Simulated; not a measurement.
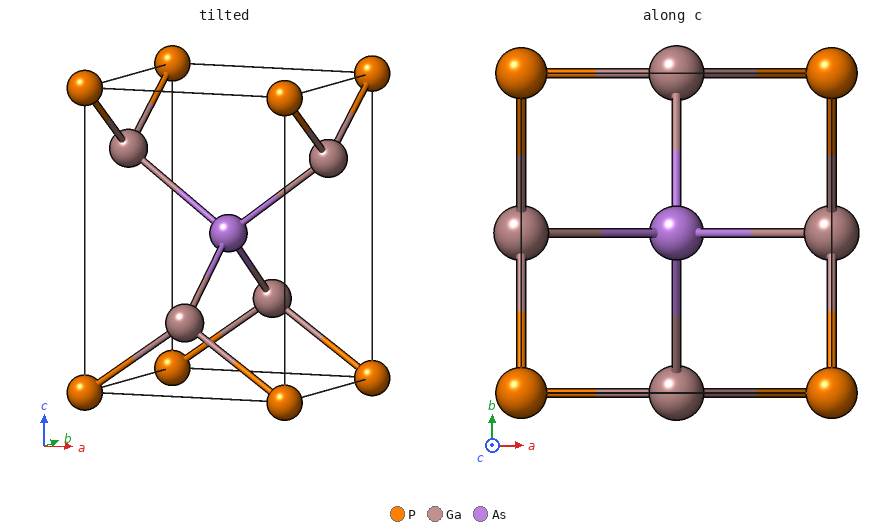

View slightly off an axis and along the c axis, drawn as a ball-and-stick model. Lines trace the edges of the conventional unit cell.

Ga2AsP, space group Pmm2 (No. 25), a = 3.931 Å, b = 4.050 Å, c = 5.553 Å, α = 90.00°, β = 90.00°, γ = 90.00°. Its origin is a structure type filled with these elements by a generator (whether the compound takes this form wasn't checked). The cell was then strained or its atoms displaced on purpose. It was the input of a calculation with the program.

This one geometry was computed with an electronic-structure code (DFT, plane waves, PAW) at three levels of theory: HSE06, PBE and r2SCAN. It was relaxed with r2SCAN and then strained.

> Which level gives the highest pressure at this volume, and what does that say about its equilibrium volume?

Highest: PBE (0.4 GPa), which points to the largest equilibrium volume. Lowest, with the smallest volume: r2SCAN (-2.2 GPa). Levels within 0.5 GPa of each other can't be told apart.

> How does the band gap change with the level of theory?

PBE: a gap of 0.76 eV, direct; r2SCAN: a gap of 1.23 eV, direct; HSE06: a gap of 1.64 eV, direct.

> Collect the results in a table.

| level | cutoff (eV) | k-mesh of the run's cell | gap (eV) | pressure (GPa) |
| --- | --- | --- | --- | --- |
| HSE06 | 420 | 4×4×4 | 1.64 | -1.6 |
| PBE | 420 | 6×6×6 | 0.76 | 0.4 |
| r2SCAN | 500 | 6×6×6 | 1.23 | -2.2 |

Gaps are taken on the k-mesh, the band path or extra points of each run.

Wall times with 4 atoms in the input: PBE single point, 5.7 s; r2SCAN single point, 13 s; HSE06 single point, 64 s. They ran on 4 threads (processor not recorded). The times give a sense of scale, and aren't a controlled comparison. The program was a development build.
